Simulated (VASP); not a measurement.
## Run report: BeSe, band-structure calculation

The run: band-structure calculation of BeSe (2 atoms in the cell). Method and program: DFT, PBE, plane waves, PAW (VASP 6.6.1).

The structure was built on a prototype by a generator. The geometry comes from this level: r2SCAN (a point of a series of strains). It belongs to a series of runs on one base structure; here: epitaxial_xy strain -3.0%.

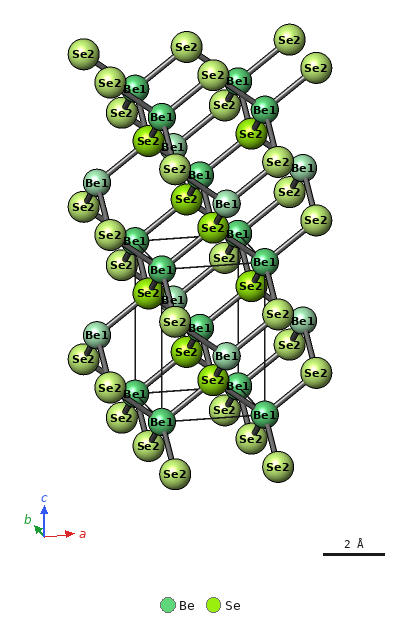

Figure 1. The structure (ball-and-stick view of the cell 2 times as large as that of the calculation, set on its symmetry axes, repeated 1 × 1 × 2, seen slightly off an axis; neighbours outside the cell are drawn fainter; atoms are numbered from 1 in the order of the input). An atom can appear more than once, as a periodic image. Near neighbours in the periodic cell (some may lie outside the picture): Be has 4 Se at 2.21 Å; Se has 4 Be at 2.21 Å.

**INCAR**
```
ENCUT = 520.000000
SIGMA = 0.020000
EDIFF = 1.00e-07
GGA = PE
PREC = Accurate
IBRION = -1
ISIF = 2
ISMEAR = -1
NBANDS = 11
NELM = 120
NSW = 0
LASPH = .TRUE.
LCHARG = .TRUE.
LELF = .TRUE.
LWAVE = .FALSE.
LREAL = .FALSE.
```

**KPOINTS**
```
KPOINTS created by Atomic Simulation Environment
0
Gamma
8 8 8
0 0 0
```

**KPOINTS_OPT**
```
special points
7
Reciprocal
0.0000000000 0.0000000000 0.0000000000 1
-0.5000000000 -0.5000000000 0.0000000000 1
-0.3750000000 -0.3750000000 0.2500000000 1
-0.3750000000 0.0000000000 0.3750000000 1
0.0000000000 0.0000000000 0.5000000000 1
-0.5000000000 -0.2500000000 0.2500000000 1
0.0000000000 0.5000000000 0.5000000000 1
```

**POSCAR**
```
Be Se
 1.0000000000000000
     0.0000000000000000    2.5036043132999999    2.6393412809000001
     2.5036043132999999    0.0000000000000000    2.6393412809000001
     2.5036043132999999    2.5036043132999999    0.0000000000000000
 Be  Se
   1   1
Cartesian
  0.0000000000000000  0.0000000000000000  0.0000000000000000
  1.2518021566499999  1.2518021566499999  1.3196706404500000
```

Launch command:
```bash
mpirun -np 1 vasp_std
```

**OSZICAR**
```
N       E                     dE             d eps       ncg     rms          rms(c)
DAV:   1     0.220265372526E+02    0.22027E+02   -0.36703E+03  1298   0.611E+02
DAV:   2    -0.772212853104E+01   -0.29749E+02   -0.28816E+02  1655   0.108E+02
DAV:   3    -0.895165272072E+01   -0.12295E+01   -0.12273E+01  1663   0.230E+01
DAV:   4    -0.895667892423E+01   -0.50262E-02   -0.50257E-02  1551   0.165E+00
DAV:   5    -0.895669392432E+01   -0.15000E-04   -0.15000E-04  1609   0.916E-02    0.352E+00
DAV:   6    -0.885785834202E+01    0.98836E-01   -0.53450E-02  1513   0.123E+00    0.218E+00
DAV:   7    -0.882027271553E+01    0.37586E-01   -0.99065E-02  1602   0.165E+00    0.258E-01
DAV:   8    -0.882147978265E+01   -0.12071E-02   -0.32292E-03  1439   0.343E-01    0.282E-02
DAV:   9    -0.882154745540E+01   -0.67673E-04   -0.51991E-05  1785   0.497E-02    0.231E-02
DAV:  10    -0.882156408128E+01   -0.16626E-04   -0.22061E-05  1436   0.284E-02    0.790E-03
DAV:  11    -0.882156423731E+01   -0.15603E-06   -0.92958E-07  1718   0.538E-03    0.141E-03
DAV:  12    -0.882156430474E+01   -0.67433E-07   -0.11981E-07  1511   0.200E-03
   1 F= -.88215643E+01 E0= -.88215643E+01  d E =-.284492E-10
       N       E                     dE             ncg
DAV:   1     0.382278874552E+03   -0.19335E+04      154
DAV:   2     0.161643113663E+03   -0.22064E+03      218
DAV:   3     0.154251351075E+03   -0.73918E+01      212
DAV:   4     0.154228033946E+03   -0.23317E-01      183
DAV:   5     0.154227955637E+03   -0.78309E-04      220
DAV:   6     0.154227955247E+03   -0.38934E-06      180
DAV:   7     0.154227955244E+03   -0.34956E-08      220
```

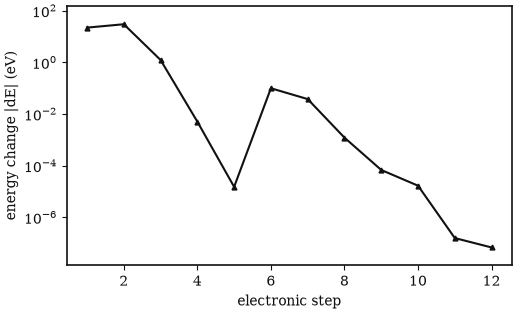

Figure 2. Convergence of the self-consistent field: energy change |dE| against the electronic step. It takes 12 electronic steps. The density is held fixed in the first few steps, and dE rises again when its update begins.

**Parts of OUTCAR**
```
k-points           NKPTS =     59   k-points in BZ     NKDIM =     59   number of bands    NBANDS=     11

   NELECT =       8.0000    total number of electrons

   dimension x,y,z NGX =    28 NGY =   28 NGZ =   28
   dimension x,y,z NGXF=    56 NGYF=   56 NGZF=   56

  energy-cutoff  :      520.00
  volume of cell :       33.09
      direct lattice vectors                 reciprocal lattice vectors
     0.000000000  2.503604313  2.639341281    -0.199712070  0.199712070  0.189441208
     2.503604313  0.000000000  2.639341281     0.199712070 -0.199712070  0.189441208
     2.503604313  2.503604313  0.000000000     0.199712070  0.199712070 -0.189441208

 k-points in reciprocal lattice and weights: KPOINTS created by Atomic Simulation Env
   0.00000000  0.00000000  0.00000000       0.002
   0.12500000  0.00000000  0.00000000       0.016
   0.25000000  0.00000000  0.00000000       0.016
   0.37500000  0.00000000  0.00000000       0.016
   0.50000000  0.00000000  0.00000000       0.008
   0.12500000  0.12500000  0.00000000       0.004
   0.25000000  0.12500000  0.00000000       0.016
   0.37500000  0.12500000  0.00000000       0.016
   0.50000000  0.12500000  0.00000000       0.016
  -0.37500000  0.12500000  0.00000000       0.016
  -0.25000000  0.12500000  0.00000000       0.016
  -0.12500000  0.12500000  0.00000000       0.008
   0.25000000  0.25000000  0.00000000       0.004
   0.37500000  0.25000000  0.00000000       0.016
   0.50000000  0.25000000  0.00000000       0.016
  -0.37500000  0.25000000  0.00000000       0.016
  -0.25000000  0.25000000  0.00000000       0.008
   0.37500000  0.37500000  0.00000000       0.004
   0.50000000  0.37500000  0.00000000       0.016
  -0.37500000  0.37500000  0.00000000       0.008
   0.50000000  0.50000000  0.00000000       0.002
   0.12500000  0.00000000  0.12500000       0.008
   0.25000000  0.00000000  0.12500000       0.031
   0.37500000  0.00000000  0.12500000       0.031
   0.50000000  0.00000000  0.12500000       0.031
  -0.37500000 -0.00000000  0.12500000       0.031
  -0.25000000 -0.00000000  0.12500000       0.031
  -0.12500000 -0.00000000  0.12500000       0.016
   0.37500000  0.25000000  0.12500000       0.016
   0.50000000  0.25000000  0.12500000       0.031
  -0.37500000  0.25000000  0.12500000       0.031
  -0.25000000  0.25000000  0.12500000       0.031
  -0.12500000  0.25000000  0.12500000       0.016
   0.50000000  0.37500000  0.12500000       0.016
  -0.37500000  0.37500000  0.12500000       0.031
  -0.25000000  0.37500000  0.12500000       0.016
  -0.37500000  0.50000000  0.12500000       0.008
   0.25000000  0.00000000  0.25000000       0.008
   0.37500000  0.00000000  0.25000000       0.031
   0.50000000  0.00000000  0.25000000       0.031
  -0.37500000 -0.00000000  0.25000000       0.031
  -0.25000000 -0.00000000  0.25000000       0.016
   0.37500000  0.12500000  0.25000000       0.016
   0.50000000  0.12500000  0.25000000       0.031
  -0.37500000  0.12500000  0.25000000       0.016
  -0.37500000  0.37500000  0.25000000       0.016
  -0.25000000  0.37500000  0.25000000       0.031
  -0.12500000  0.37500000  0.25000000       0.016
  -0.25000000  0.50000000  0.25000000       0.008
   0.37500000  0.00000000  0.37500000       0.008
   0.50000000 -0.00000000  0.37500000       0.031
  -0.37500000 -0.00000000  0.37500000       0.016
   0.50000000  0.12500000  0.37500000       0.016
  -0.37500000  0.12500000  0.37500000       0.031
  -0.25000000  0.12500000  0.37500000       0.016
  -0.12500000  0.50000000  0.37500000       0.008
   0.50000000  0.00000000  0.50000000       0.004
  -0.37500000  0.12500000  0.50000000       0.008
  -0.25000000  0.25000000  0.50000000       0.004

 E-fermi :   4.1100

 k-point     1 :       0.0000    0.0000    0.0000
  band No.  band energies     occupation
      1     -10.3509      2.00000
      2       3.4161      2.00000
      3       3.7402      2.00000
      4       3.7402      2.00000
      5       8.1900      0.00000
      6       8.6197      0.00000
      7       8.6197      0.00000
      8       8.7241      0.00000
      9      15.5171      0.00000
     10      15.8344      0.00000
     11      16.8595      0.00000

 k-point     2 :       0.1250    0.0000    0.0000
  band No.  band energies     occupation
      1     -10.1904      2.00000
      2       2.2754      2.00000
      3       3.2864      2.00000
      4       3.5479      2.00000
      5       8.2784      0.00000
      6       8.9878      0.00000
      7       9.0370      0.00000
      8       9.9320      0.00000
      9      14.7531      0.00000
     10      15.7291      0.00000
     11      15.9790      0.00000

 k-point     3 :       0.2500    0.0000    0.0000
  band No.  band energies     occupation
      1      -9.7522      2.00000
      2       0.1339      2.00000
      3       2.7910      2.00000
      4       3.1729      2.00000
      5       8.1386      0.00000
      6       9.5382      0.00000
      7       9.6258      0.00000
      8      12.1664      0.00000
      9      14.7204      0.00000
     10      15.1486      0.00000
     11      15.9061      0.00000

 k-point     4 :       0.3750    0.0000    0.0000
  band No.  band energies     occupation
      1      -9.2069      2.00000
      2      -1.5764      2.00000
      3       2.4039      2.00000
      4       2.8772      2.00000
      5       7.9896      0.00000
      6       9.5965      0.00000
      7       9.8405      0.00000
      8      13.5418      0.00000
      9      15.9200      0.00000
     10      16.1817      0.00000
     11      16.7147      0.00000

 k-point     5 :       0.5000    0.0000    0.0000
  band No.  band energies     occupation
      1      -8.9303      2.00000
      2      -2.2561      2.00000
      3       2.2631      2.00000
      4       2.7706      2.00000
      5       7.9264      0.00000
      6       9.5446      0.00000
      7       9.8171      0.00000
      8      13.7394      0.00000
      9      17.2007      0.00000
     10      17.8463      0.00000
     11      18.4795      0.00000

 [... the levels of 53 k-points are left out ...]

 k-point    59 :      -0.2500    0.2500    0.5000
  band No.  band energies     occupation
      1      -8.3410      2.00000
      2      -0.8481      2.00000
      3      -0.3363      2.00000
      4       0.2321      2.00000
      5       9.4099      0.00000
      6      10.3498      0.00000
      7      10.5673      0.00000
      8      11.3781      0.00000
      9      17.9522      0.00000
     10      18.0432      0.00000
     11      20.6108      0.00000

  Total        1.1755632      1.1755632      0.2081213      0.0000000      0.0000000      0.0000000
  in kB       56.9245526     56.9245526     10.0779035      0.0000000      0.0000000      0.0000000
  external PRESSURE =      41.3090029 kB  Pullay stress =       0.0000000 kB

 POSITION                                       TOTAL-FORCE (eV/Angst)
 -----------------------------------------------------------------------------------
      0.00000      0.00000      0.00000        -0.000000     -0.000000     -0.000000
      1.25180      1.25180      1.31967         0.000000      0.000000      0.000000
 -----------------------------------------------------------------------------------
    total drift:                                0.000000      0.000000      0.000000

  FREE ENERGIE OF THE ION-ELECTRON SYSTEM (eV)
  ---------------------------------------------------
  free  energy   TOTEN  =        -8.8215643047 eV

  energy  without entropy=       -8.8215643047  energy(sigma->0) =       -8.82156430
```

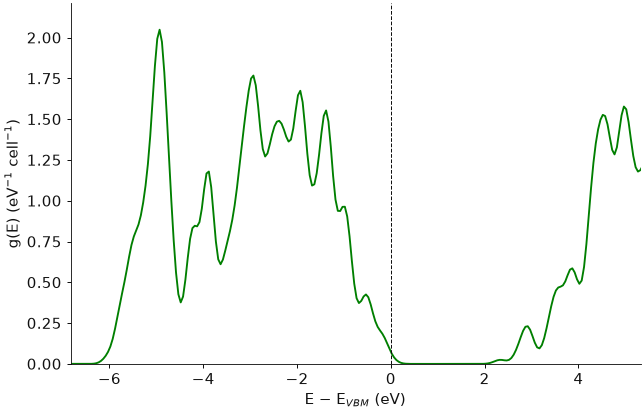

Figure 3. Density of states (the curve is built from the levels of the k mesh with Gaussians 0.3 eV wide, which also blur the band edges), with energies from the valence-band top. There is a gap of 2.33 eV on the k-point mesh. Small ripples come from the finite k-point mesh.

**Summary**

| quantity | value |
| --- | --- |
| outcome | converged |
| space group (tolerance 0.01 Å) | I-4m2 (119) |
| electrons treated | 8 |
| free energy | −8.8216 eV |
| Fermi energy | 4.110 eV |
| band gap | 2.33 eV |
| pressure | 4.13 GPa |
| largest force (length of the vector) | under 0.001 eV/Å |
| hardware | 1 CPU thread, shared host |
| wall time | 18 s |
| peak memory | 0.18 GiB |

Hardware used: one MPI rank of Intel Xeon Platinum 8488C. The machine was shared with other jobs.
